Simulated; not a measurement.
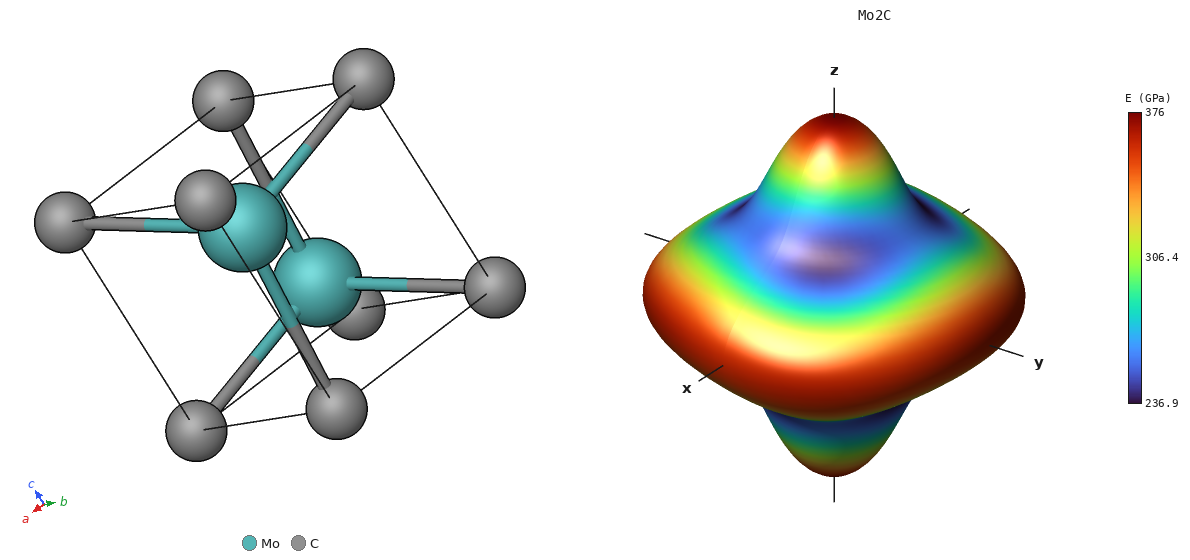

Caption: Young's modulus as a surface whose radius and colour give its value in each direction for Mo₂C, space group R-3m (No. 166) (cell built by us, not taken from a database). The cell is drawn beside the plot.

Over all directions E runs from 237 to 376 GPa, a ratio of 1.59. E is 361 GPa along x, 361 GPa along y and 376 GPa along z, and 246 GPa along the body diagonal x + y + z. The Hill averages are K = 270 GPa and G = 115 GPa, Poisson's ratio 0.31; K/G = 2.35, above Pugh's empirical 1.75, a sign of ductile behaviour in a metal.

How it was computed, with an electronic-structure code: elastic stress-strain coefficients at zero temperature from small strains of the given cell, Voigt order xx yy zz yz xz xy, Cartesian axes of the cell vectors; plane waves with PAW datasets, Γ-centred k mesh. Level: PBE, no spin polarisation.

wave cutoff 420 eV; k mesh 18×18×18; occupations Fermi–Dirac; smearing width 0.15 eV; ions relaxed; strain amplitude 0.005.

The given structure:
```
CELL_PARAMETERS angstrom
1.49600 0.86372 4.82992
-1.49600 0.86372 4.82992
0.00000 -1.72743 4.82992
ATOMIC_POSITIONS crystal
Mo 0.75153 0.75153 0.75153
Mo 0.24847 0.24847 0.24847
C 0.00000 0.00000 0.00000
```

Note: metal sensitive to the k mesh.

Cost: the PBE elastic-constant run behind this (3 atoms in its input) took 10 min (wall time) on one thread of AMD EPYC 9R45 (Zen 5), with a peak memory of 1.4 GiB. Command: `dft run input.yaml --threads 1 --pin off --max-ram 3072MiB --backend cpu --events-out ev --progress --plain --runs-dir out`. The host was shared with other jobs. The program was a development build.
